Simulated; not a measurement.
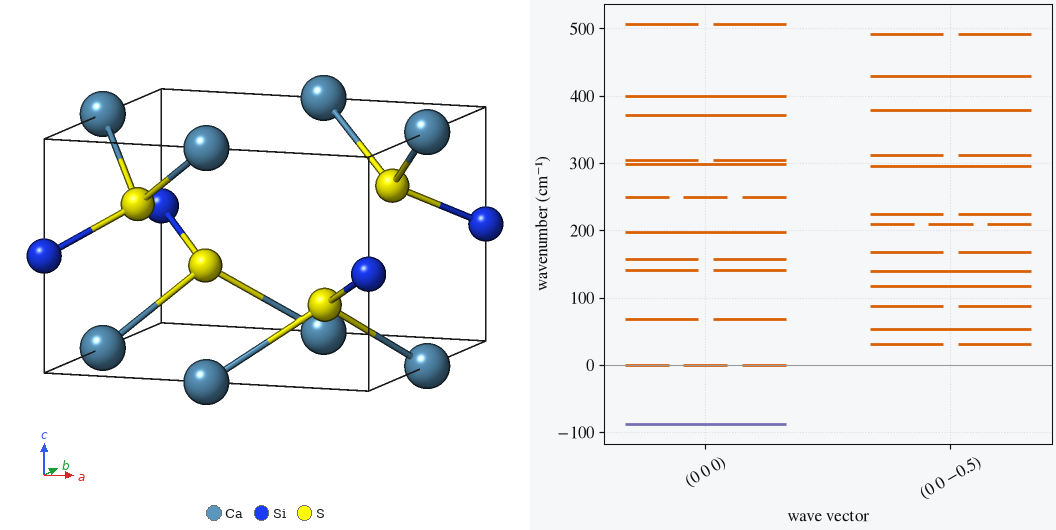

**Figure.** Phonon frequencies at several wave vectors (in fractions of the reciprocal vectors of the given cell) for Ca₂SiS₄, space group P-42m (No. 111) (cell built by us, not taken from a database). Imaginary frequencies are drawn as negative. The cell is drawn beside the plot.

Imaginary modes appear at (0 0 0), the softest at 87.7i cm⁻¹, so the structure is dynamically unstable. The highest mode among the wave vectors computed lies at 507.0 cm⁻¹, at (0 0 0) (at the zone centre itself the field of polar modes is left out).

Calculation: harmonic phonon frequencies at the irreducible points of a q mesh with atoms at rest in the given cell, q in fractions of the reciprocal cell vectors, no long-range term at q = 0, imaginary frequencies are negative, the first points where there are many; plane waves with PAW datasets. Level: PBE, no spin polarisation.

wave cutoff 420 eV; k mesh 4×4×6; occupations fixed; pressure 0 GPa; phonon method linear response; q mesh 1×1×2.

The given structure:
```
CELL_PARAMETERS angstrom
6.60121 0.00000 0.00000
0.00000 6.60121 0.00000
0.00000 0.00000 4.53116
ATOMIC_POSITIONS crystal
Ca 0.50000 0.00000 0.00000
Ca 0.00000 0.50000 0.00000
Si 0.00000 0.00000 0.50000
S 0.78818 0.21182 0.30713
S 0.21182 0.78818 0.30713
S 0.21182 0.21182 0.69287
S 0.78818 0.78818 0.69287
```

Limits of the calculation: vibrations at or below zero.

Input file:
```
crystal:
  lattice:
    - [6.6012107068, 0.0, 0.0]
    - [0.0, 6.6012107068, 0.0]
    - [0.0, 0.0, 4.5311622039]
  atoms:
    - { symbol: Ca, position: [0.5, 0.0, 0.0] }
    - { symbol: Ca, position: [0.0, 0.5, 0.0] }
    - { symbol: Si, position: [0.0, 0.0, 0.5] }
    - { symbol: S, position: [0.7881843938, 0.2118156062, 0.3071274169] }
    - { symbol: S, position: [0.2118156062, 0.7881843938, 0.3071274169] }
    - { symbol: S, position: [0.2118156062, 0.2118156062, 0.6928725831] }
    - { symbol: S, position: [0.7881843938, 0.7881843938, 0.6928725831] }
basis:
  ecutwfc: 420
kpoints:
  mp_grid: { grid: [4, 4, 6] }
hamiltonian:
  xc: pbe
scf:
  occupations: { method: fixed }
output:
  eigenvalues: true
phonons:
  method: dfpt
  dielectric: true
  rigid_motions: translations
  eigenvectors: true
  qmesh: [1, 1, 2]
  temperatures: { t_max: 1000, t_step: 100 }
  qpath:
    path:
      - [[0.0, 0.0, 0.0], [0.0, 0.5, 0.0], [0.5, 0.5, 0.0], [0.0, 0.0, 0.0], [0.0, 0.0, 0.5], [0.0, 0.5, 0.5], [0.5, 0.5, 0.5], [0.0, 0.0, 0.5]]
      - [[0.0, 0.5, 0.0], [0.0, 0.5, 0.5]]
      - [[0.5, 0.5, 0.0], [0.5, 0.5, 0.5]]
    npoints: 8
```

Run as:
```bash
dft run input.yaml --threads 1 --pin off --max-ram 2560MiB --backend cpu --events-out ev --progress --plain --runs-dir out
```

Run time: the PBE phonon run behind this took 16 min on one thread of Intel Xeon at 2.5 GHz (Skylake/Cascade Lake), with a peak memory of 1.6 GiB. The host was shared, and the program was a development build.
